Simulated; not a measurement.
# linear Co chain under tension and compression, part 2 of 3

Aim: how do moment and conductance of the linear Co chain follow its length?

DFT PBEsol, plane waves, PAW; relaxation of a chain's period (the session's first sound run).

So far, absolute moment (μB): step 2 (the relaxed wire) 2.22.

## 3. The chain at a fixed length, period over the relaxed period 0.88, k-mesh 1×1×43

This step: DFT PBEsol, plane waves, PAW; channels and complex bands of a perfect chain.

The period is set to 0.88 times the relaxed one: shorter bonds widen the bands.

The cell differs from the one that the last finished run ended in (c 2.123 → 1.868 Å).

input.yaml reads:

```yaml
crystal:
  lattice:
    - [7.5, 0.0, 0.0]
    - [0.0, 7.5, 0.0]
    - [0.0, 0.0, 1.8683696599]
  atoms:
    - { symbol: Co, position: [0.5, 0.5, 0.0], spin: 2.02 }
magnetization:
  spin_polarized: true
kpoints:
  mp_grid: { grid: [1, 1, 43] }
scf:
  occupations: { method: fermi_dirac, width: 0.05 }
hamiltonian:
  xc: pbesol
output:
  transmission:
    e_range: [-2, 2]
    de: 0.035
    kmesh: [1, 1]
    reduced_basis: true
    leads: [[0, 0]]
  stress: true
```

Started as:

```bash
$ dft run input.yaml --threads 4 --pin off --max-ram 8192MiB --backend cpu --events-out ev --progress --plain --runs-dir out
```

Numbers of over 12 decimals in the logs are rounded to 6 here.

What it wrote:

```text
[...]
Crystal: 1 atoms, lattice volume = 105.096 Å³
Basis set: ecut = 420 eV, 2031 PW (Γ)
Bands: 14, of which v1, the nominal top of the filled ones, is band 9 counted from 1 (8 counted from 0)
Symmetry: 16 space group operations
[...]
k-points: 22 of 43
[...]
Starting moments: Σ|m| = 2.02 μB on 1 of 1 site
[...]
SCF iter   1: F=—  HF=-5087.120082 eV  |F-HF|=—  |Δ(HF+E_count)|=         —  Δρ=2.93e-2 (↑1.73e-2 ↓2.93e-2)  dr2=7.61e-1  dr2_m=4.39e-1  M=1.509 μB ∫|m|=1.514 μB  β_m=0.30  ethr=3.10e-3  ⟨swp⟩=5.3  Hψ=3615  notcnv=0
[...]
SCF iter  11: F=-5088.987415 eV  HF=-5088.987415 eV  |F-HF|=5.37e-10  |Δ(HF+E_count)|=   1.39e-9  Δρ=9.89e-7 (↑9.89e-7 ↓2.57e-7)  dr2=5.93e-10  dr2_m=2.84e-10  M=1.104 μB ∫|m|=1.111 μB  ethr=6.73e-12  ⟨swp⟩=3.6  Hψ=2275  notcnv=0
SCF 1 converged in 11 iterations: F = -5088.987415 eV  dr2 = 5.93e-10
[...]
transmission: 6 of 36 steps passed
transmission: 9 of 36 steps passed
[...]
transmission: 36 of 36 steps passed
SCF converged after 11 iterations
Magnetization: 1.1043 μB (9.0521 up, 7.9479 down)
Absolute magnetization: 1.1111 μB (∫|ρ↑−ρ↓|, with the PAW one-centre terms)
[...]
Per-site moments (μB) at R_I (Å): [(0.961174, 0.770702)]
Free energy (F): -5088.987415 eV
[...]
Internal energy: -5088.970797 eV  (E = F + TS)
E sigma→0 (E₀):  -5088.979106 eV
Entropy (-TS):   -0.016618 eV (-16.618 meV/atom)
Fermi energy:    -2.438789 eV
[...]
--- Stress (GPa, compression-positive) ---
       -0.111264       0.000000       0.000000
        0.000000      -0.111264       0.000000
        0.000000       0.000000       8.222930
  P = ⅓ Tr σ = 2.6668 GPa (26.668 kbar)
--- Band table (eV; the first three rows and the last of 44) ---
  k-point 0 ↑: bands = [... 5 lower, -4.9775, -4.6545, -4.6517, -1.8517, -1.8517, -0.4664, -0.4664, 2.0469, ... 1 higher]
  k-point 1 ↑: bands = [... 5 lower, -4.9588, -4.6476, -4.6448, -1.9296, -1.9296, -0.3923, -0.3923, 2.0697, ... 1 higher]
  k-point 2 ↑: bands = [... 5 lower, -4.9024, -4.6270, -4.6243, -2.1294, -2.1294, -0.2026, -0.2026, 2.1379, ... 1 higher]
  k-point 21 ↓: bands = [... 5 lower, -6.2062, -2.0190, -2.0189, -1.0649, 4.2342, 9.4030, 10.4707, 10.4707, ... 1 higher]
--- Transmission ---
  basis      : 497 plane waves across, 3 finite elements along
  points     : 1, standing for a mesh of 1 x 1
  filling    : by the input's occupations and mesh, since the crystals that have channels conduct as metals do. If one of these is a semiconductor, that mesh has misplaced its level
  energies   : 115 from -2.000000 to 1.990000 eV about the Fermi level, 0.035000 eV apart; the leads are filled to 0.000000 eV, and channels, transmission and decay are at -0.005000 eV
  crystal 0  : Co1, at the sites [0, 0], period 1.8684 Å: whole cells are its period
    offset         : up to 0.0000 Å between an atom of the period and one for which it stands
    filled         : 4.6 meV under the level at which it is neutral
    channels       : 4.000000e0 up, 6.000000e0 down
    conductance    : 6.8872e14 S/m² at 300 K; may be off by some 0.0 % by where its bands' edges are placed, 0.0 % from the distance to neutral
```

Run time: 24 s. Hardware: 4 threads of Arm Neoverse V1, shared host; peak memory 0.48 GiB; 82 s of CPU time.

The column dr2 measures how far the density is from self-consistency, as an energy; F and HF (Harris–Foulkes) agree once it is small.

Numbers from this step:

```
energy at zero smearing                                   : -5088.9791 eV
total moment                                              : 1.104 μB
absolute moment                                           : 1.111 μB
channels at the energy nearest the Fermi level, spin up   : 4
channels at the energy nearest the Fermi level, spin down : 6
conductance of the lead as this run defines it            : 5.000 G₀
band gap                                                  : 0 eV
```

Open channels of the lead against energy, zero at the Fermi level:

| energy (eV) | spin up | spin down |
| --- | --- | --- |
| -2.0000 | 6 | 4 |
| -1.7550 | 6 | 4 |
| -1.5100 | 6 | 4 |
| -1.2650 | 6 | 4 |
| -0.9850 | 6 | 6 |
| -0.7400 | 4 | 6 |
| -0.4950 | 4 | 6 |
| -0.2500 | 4 | 6 |
| -0.0050 | 4 | 6 |
| 0.2400 | 4 | 6 |
| 0.4850 | 3 | 4 |
| 0.7650 | 1 | 4 |
| 1.0100 | 1 | 4 |
| 1.2550 | 1 | 4 |
| 1.5000 | 1 | 3 |
| 1.7450 | 1 | 1 |

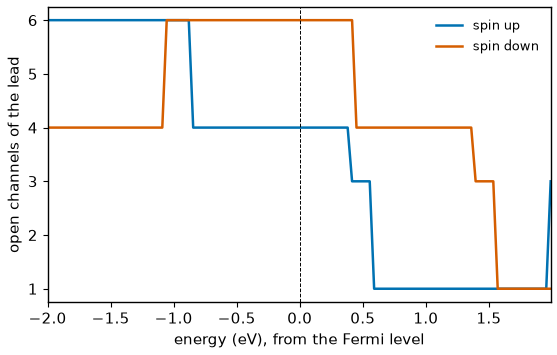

Open channels of the lead, plotted against energy.

Site moment by atom:

| atom | site moment (μB) |
| --- | --- |
| Co1 | 0.961 |

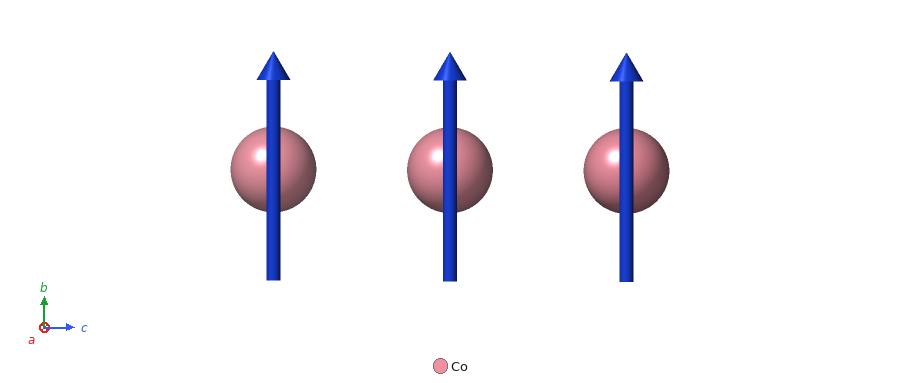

Site moment as arrows, the longest 0.961 μB. Up and down stand for the sign. Arrows give size and sign along the axis of quantisation, drawn up and down the page. 1×1×2 cells are drawn. Some periodic images of atoms are drawn too.

At the computed energy nearest the Fermi level there are 4 spin-up and 6 spin-down channels, and the thermal average gives 5.00 G₀.

## 4. The chain at a fixed length, period over the relaxed period 0.92, k-mesh 1×1×41

The period is set to 0.92 times the relaxed one: shorter bonds widen the bands.

The cell differs from the one that the last finished run ended in (c 1.868 → 1.953 Å).

Edit input.yaml of step 3 so:

```diff
@@ -4,3 +4,3 @@
     - [0.0, 7.5, 0.0]
-    - [0.0, 0.0, 1.8683696599]
+    - [0.0, 0.0, 1.9532955535]
   atoms:
@@ -10,3 +10,3 @@
 kpoints:
-  mp_grid: { grid: [1, 1, 43] }
+  mp_grid: { grid: [1, 1, 41] }
 scf:
```

What it wrote:

```text
[...]
Crystal: 1 atoms, lattice volume = 109.873 Å³
Basis set: ecut = 420 eV, 2119 PW (Γ)
Bands: 14, of which v1, the nominal top of the filled ones, is band 9 counted from 1 (8 counted from 0)
Symmetry: 16 space group operations
[...]
k-points: 21 of 41
[...]
Starting moments: Σ|m| = 2.02 μB on 1 of 1 site
[...]
--- Transmission ---
  basis      : 497 plane waves across, 3 finite elements along
  points     : 1, standing for a mesh of 1 x 1
[...]
crystal 0  : Co1, at the sites [0, 0], period 1.9533 Å: whole cells are its period
[...]
filled         : 1.5 meV over the level at which it is neutral
    channels       : 1.000000e0 up, 6.000000e0 down
[...]
[key lines of the parts left out:]
SCF converged after 9 iterations
Magnetization: 2.0969 μB (9.5485 up, 7.4515 down)
Free energy (F): -5089.198598 eV
Fermi energy:    -2.427839 eV
P = ⅓ Tr σ = 2.2439 GPa (22.439 kbar)
```

Wall time 21 s (4 threads); peak memory 0.47 GiB.

At the computed energy nearest the Fermi level there are 1 spin-up and 6 spin-down channels, and the thermal average gives 3.52 G₀.

For the conductance of the lead as this run defines it, step 3 gave 5.00 G₀; this run, with period over the relaxed period 0.92 and k-mesh 1×1×41, gives 3.52 G₀ (-30 %).

## 5. The chain at a fixed length, period over the relaxed period 0.96, k-mesh 1×1×40

The period is set to 0.96 times the relaxed one: shorter bonds widen the bands.

The cell differs from the one that the last finished run ended in (c 1.953 → 2.038 Å).

Edit input.yaml of step 4 so:

```diff
@@ -4,3 +4,3 @@
     - [0.0, 7.5, 0.0]
-    - [0.0, 0.0, 1.9532955535]
+    - [0.0, 0.0, 2.0382214472]
   atoms:
@@ -10,3 +10,3 @@
 kpoints:
-  mp_grid: { grid: [1, 1, 41] }
+  mp_grid: { grid: [1, 1, 40] }
 scf:
```

What it wrote:

```text
[...]
Crystal: 1 atoms, lattice volume = 114.650 Å³
Basis set: ecut = 420 eV, 2239 PW (Γ)
Bands: 14, of which v1, the nominal top of the filled ones, is band 9 counted from 1 (8 counted from 0)
Symmetry: 16 space group operations
[...]
k-points: 21 of 40
[...]
Starting moments: Σ|m| = 2.02 μB on 1 of 1 site
[...]
--- Transmission ---
  basis      : 497 plane waves across, 3 finite elements along
  points     : 1, standing for a mesh of 1 x 1
[...]
crystal 0  : Co1, at the sites [0, 0], period 2.0382 Å: whole cells are its period
[...]
filled         : 3.6 meV over the level at which it is neutral
    channels       : 1.000000e0 up, 6.000000e0 down
[...]
[key lines of the parts left out:]
SCF converged after 9 iterations
Magnetization: 2.1504 μB (9.5752 up, 7.4248 down)
Free energy (F): -5089.342945 eV
Fermi energy:    -2.452281 eV
P = ⅓ Tr σ = 0.8567 GPa (8.567 kbar)
```

Elapsed: 20 s, on 4 threads; peak memory 0.47 GiB.

At the computed energy nearest the Fermi level there are 1 spin-up and 6 spin-down channels, and the thermal average gives 3.50 G₀.

For the conductance of the lead as this run defines it, step 3 gave 5.00 G₀; this run, with period over the relaxed period 0.96 and k-mesh 1×1×40, gives 3.50 G₀ (-30 %).

## 6. At a set period, period over the relaxed period 1, k-mesh 1×1×38

The period is set to 1.0 times the relaxed one, as the point of reference.

Edit input.yaml of step 5 so:

```diff
@@ -4,3 +4,3 @@
     - [0.0, 7.5, 0.0]
-    - [0.0, 0.0, 2.0382214472]
+    - [0.0, 0.0, 2.1231473408]
   atoms:
@@ -10,3 +10,3 @@
 kpoints:
-  mp_grid: { grid: [1, 1, 40] }
+  mp_grid: { grid: [1, 1, 38] }
 scf:
```

What it wrote:

```text
[...]
Crystal: 1 atoms, lattice volume = 119.427 Å³
Basis set: ecut = 420 eV, 2335 PW (Γ)
Bands: 14, of which v1, the nominal top of the filled ones, is band 9 counted from 1 (8 counted from 0)
Symmetry: 16 space group operations
[...]
k-points: 20 of 38
[...]
Starting moments: Σ|m| = 2.02 μB on 1 of 1 site
[...]
--- Transmission ---
  basis      : 497 plane waves across, 3 finite elements along
  points     : 1, standing for a mesh of 1 x 1
[...]
crystal 0  : Co1, at the sites [0, 0], period 2.1231 Å: whole cells are its period
[...]
filled         : 8.6 meV under the level at which it is neutral
    channels       : 1.000000e0 up, 6.000000e0 down
[...]
[key lines of the parts left out:]
SCF converged after 9 iterations
Magnetization: 2.2065 μB (9.6033 up, 7.3967 down)
Free energy (F): -5089.383656 eV
Fermi energy:    -2.519520 eV
P = ⅓ Tr σ = -0.0678 GPa (-0.678 kbar)
```

The job ended after 19 s (4 threads; peak memory 0.46 GiB; 66 s of CPU time).

At the computed energy nearest the Fermi level there are 1 spin-up and 6 spin-down channels, and the thermal average gives 3.50 G₀.

Between step 3 and this run (period over the relaxed period 1 and k-mesh 1×1×38) the value for the conductance of the lead as this run defines it moves from 5.00 G₀ to 3.50 G₀ (-30 %).

## 7. The chain at a fixed length, period over the relaxed period 1.04, k-mesh 1×1×37

The period is set to 1.04 times the relaxed one: longer bonds narrow the bands.

The cell differs from the one that the last finished run ended in (c 2.123 → 2.208 Å).

Edit input.yaml of step 6 so:

```diff
@@ -4,3 +4,3 @@
     - [0.0, 7.5, 0.0]
-    - [0.0, 0.0, 2.1231473408]
+    - [0.0, 0.0, 2.2080732344]
   atoms:
@@ -10,3 +10,3 @@
 kpoints:
-  mp_grid: { grid: [1, 1, 38] }
+  mp_grid: { grid: [1, 1, 37] }
 scf:
```

What it wrote:

```text
[...]
Crystal: 1 atoms, lattice volume = 124.204 Å³
Basis set: ecut = 420 eV, 2463 PW (Γ)
Bands: 14, of which v1, the nominal top of the filled ones, is band 9 counted from 1 (8 counted from 0)
Symmetry: 16 space group operations
[...]
k-points: 19 of 37
[...]
Starting moments: Σ|m| = 2.02 μB on 1 of 1 site
[...]
--- Transmission ---
  basis      : 497 plane waves across, 3 finite elements along
  points     : 1, standing for a mesh of 1 x 1
[...]
crystal 0  : Co1, at the sites [0, 0], period 2.2081 Å: whole cells are its period
[...]
filled         : 6.8 meV under the level at which it is neutral
    channels       : 1.000000e0 up, 6.000000e0 down
[...]
[key lines of the parts left out:]
SCF converged after 9 iterations
Magnetization: 2.2399 μB (9.6200 up, 7.3800 down)
Free energy (F): -5089.352388 eV
Fermi energy:    -2.558189 eV
P = ⅓ Tr σ = -0.7148 GPa (-7.148 kbar)
```

It took 20 s on 4 threads; peak memory 0.48 GiB.

At the computed energy nearest the Fermi level there are 1 spin-up and 6 spin-down channels, and the thermal average gives 3.50 G₀. The change of length costs 0.033 eV a cell and leaves an absolute moment of 2.27 μB a cell.

For the conductance of the lead as this run defines it, step 3 gave 5.00 G₀; this run, with period over the relaxed period 1.04 and k-mesh 1×1×37, gives 3.50 G₀ (-30 %).

## 8. The chain at a fixed length, period over the relaxed period 1.08, k-mesh 1×1×35

The period is set to 1.08 times the relaxed one: longer bonds narrow the bands.

The cell differs from the one that the last finished run ended in (c 2.208 → 2.293 Å).

Edit input.yaml of step 7 so:

```diff
@@ -4,3 +4,3 @@
     - [0.0, 7.5, 0.0]
-    - [0.0, 0.0, 2.2080732344]
+    - [0.0, 0.0, 2.2929991281]
   atoms:
@@ -10,3 +10,3 @@
 kpoints:
-  mp_grid: { grid: [1, 1, 37] }
+  mp_grid: { grid: [1, 1, 35] }
 scf:
```

What it wrote:

```text
[...]
Crystal: 1 atoms, lattice volume = 128.981 Å³
Basis set: ecut = 420 eV, 2511 PW (Γ)
Bands: 14, of which v1, the nominal top of the filled ones, is band 9 counted from 1 (8 counted from 0)
Symmetry: 16 space group operations
[...]
k-points: 18 of 35
[...]
Starting moments: Σ|m| = 2.02 μB on 1 of 1 site
[...]
--- Transmission ---
  basis      : 497 plane waves across, 3 finite elements along
  points     : 1, standing for a mesh of 1 x 1
[...]
crystal 0  : Co1, at the sites [0, 0], period 2.2930 Å: whole cells are its period
[...]
filled         : 12.1 meV over the level at which it is neutral
    channels       : 1.000000e0 up, 4.000000e0 down
[...]
[key lines of the parts left out:]
SCF converged after 27 iterations
Magnetization: 2.3031 μB (9.6515 up, 7.3485 down)
Free energy (F): -5089.301388 eV
Fermi energy:    -2.496804 eV
P = ⅓ Tr σ = -0.7898 GPa (-7.898 kbar)
```

Run time: 32 s. Hardware: 4 threads; peak memory 0.49 GiB; 1.9 min of CPU time.

At the computed energy nearest the Fermi level there are 1 spin-up and 4 spin-down channels, and the thermal average gives 2.51 G₀. The change of length costs 0.080 eV a cell and leaves an absolute moment of 2.32 μB a cell.

For the conductance of the lead as this run defines it, step 3 gave 5.00 G₀; this run, with period over the relaxed period 1.08 and k-mesh 1×1×35, gives 2.51 G₀ (-50 %).

## 9. The chain at a fixed length, period over the relaxed period 1.13, k-mesh 1×1×34

The period is set to 1.13 times the relaxed one: longer bonds narrow the bands.

The cell differs from the one that the last finished run ended in (c 2.293 → 2.399 Å).

Edit input.yaml of step 8 so:

```diff
@@ -4,3 +4,3 @@
     - [0.0, 7.5, 0.0]
-    - [0.0, 0.0, 2.2929991281]
+    - [0.0, 0.0, 2.3991564951]
   atoms:
@@ -10,3 +10,3 @@
 kpoints:
-  mp_grid: { grid: [1, 1, 35] }
+  mp_grid: { grid: [1, 1, 34] }
 scf:
```

What it wrote:

```text
[...]
Crystal: 1 atoms, lattice volume = 134.953 Å³
Basis set: ecut = 420 eV, 2617 PW (Γ)
Bands: 14, of which v1, the nominal top of the filled ones, is band 9 counted from 1 (8 counted from 0)
Symmetry: 16 space group operations
[...]
k-points: 18 of 34
[...]
Starting moments: Σ|m| = 2.02 μB on 1 of 1 site
[...]
--- Transmission ---
  basis      : 497 plane waves across, 3 finite elements along
  points     : 1, standing for a mesh of 1 x 1
[...]
crystal 0  : Co1, at the sites [0, 0], period 2.3992 Å: whole cells are its period
[...]
filled         : 5.0 meV over the level at which it is neutral
    channels       : 1.000000e0 up, 4.000000e0 down
[...]
[key lines of the parts left out:]
SCF converged after 10 iterations
Magnetization: 2.3329 μB (9.6665 up, 7.3335 down)
Free energy (F): -5089.198843 eV
Fermi energy:    -2.554498 eV
P = ⅓ Tr σ = -1.1932 GPa (-11.932 kbar)
```

It took 30 s on 4 threads; peak memory 0.5 GiB.

The open channels of the lead by energy, zero at the Fermi level:

| energy (eV) | spin up | spin down |
| --- | --- | --- |
| -2.000 | 4 | 1 |
| -1.790 | 5 | 1 |
| -1.615 | 5 | 1 |
| -1.405 | 4 | 1 |
| -1.195 | 1 | 1 |
| -0.985 | 1 | 3 |
| -0.810 | 1 | 3 |
| -0.600 | 1 | 5 |
| -0.390 | 1 | 5 |
| -0.215 | 1 | 5 |
| -0.005 | 1 | 4 |
| 0.205 | 1 | 4 |
| 0.415 | 1 | 5 |
| 0.590 | 1 | 5 |
| 0.800 | 1 | 4 |
| 1.010 | 1 | 1 |
| 1.185 | 1 | 1 |
| 1.395 | 1 | 1 |
| 1.605 | 1 | 1 |
| 1.815 | 1 | 1 |

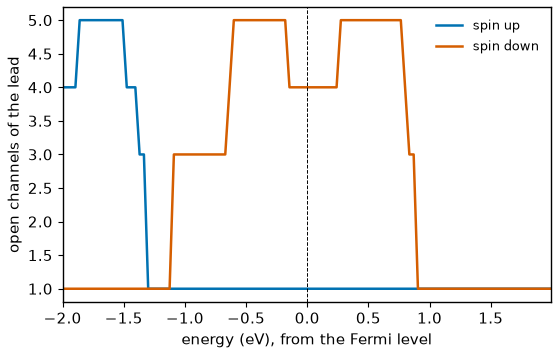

Open channels of the lead, plotted against energy.

At the computed energy nearest the Fermi level there are 1 spin-up and 4 spin-down channels, and the thermal average gives 2.50 G₀. The change of length costs 0.182 eV a cell and leaves an absolute moment of 2.35 μB a cell.

## 10. The chain at a fixed length, period over the relaxed period 1.2, k-mesh 1×1×32

The period is set to 1.2 times the relaxed one: longer bonds narrow the bands.

The cell differs from the one that the last finished run ended in (c 2.399 → 2.548 Å).

Edit input.yaml of step 9 so:

```diff
@@ -4,3 +4,3 @@
     - [0.0, 7.5, 0.0]
-    - [0.0, 0.0, 2.3991564951]
+    - [0.0, 0.0, 2.547776809]
   atoms:
@@ -10,3 +10,3 @@
 kpoints:
-  mp_grid: { grid: [1, 1, 34] }
+  mp_grid: { grid: [1, 1, 32] }
 scf:
```

What it wrote:

```text
[...]
Crystal: 1 atoms, lattice volume = 143.312 Å³
Basis set: ecut = 420 eV, 2817 PW (Γ)
Bands: 14, of which v1, the nominal top of the filled ones, is band 9 counted from 1 (8 counted from 0)
Symmetry: 16 space group operations
[...]
k-points: 17 of 32
[...]
Starting moments: Σ|m| = 2.02 μB on 1 of 1 site
[...]
--- Transmission ---
  basis      : 497 plane waves across, 4 finite elements along
  points     : 1, standing for a mesh of 1 x 1
[...]
crystal 0  : Co1, at the sites [0, 0], period 2.5478 Å: whole cells are its period
[...]
filled         : 2.8 meV over the level at which it is neutral
    channels       : 1.000000e0 up, 4.000000e0 down
[...]
[key lines of the parts left out:]
SCF converged after 10 iterations
Magnetization: 2.3220 μB (9.6610 up, 7.3390 down)
Free energy (F): -5088.999952 eV
Fermi energy:    -2.604561 eV
P = ⅓ Tr σ = -1.4930 GPa (-14.930 kbar)
```

The job ended after 35 s (4 threads; peak memory 0.53 GiB).

At the computed energy nearest the Fermi level there are 1 spin-up and 4 spin-down channels, and the thermal average gives 2.50 G₀. The change of length costs 0.382 eV a cell and leaves an absolute moment of 2.36 μB a cell.

Between step 3 and this run (period over the relaxed period 1.2 and k-mesh 1×1×32) the value for the conductance of the lead as this run defines it moves from 5.00 G₀ to 2.50 G₀ (-50 %).

(Part 2 of 3 ends here.)

[Logs are printed without paths, hosts, clocks, repeated set-up lines and the standing remarks that a program may print on its own settings, such as how far it seeks lower states.]

[Hosts, paths, dates, database ids (printed as entryN), source tags and the programs' standing remarks are cut or masked in the printed files.]
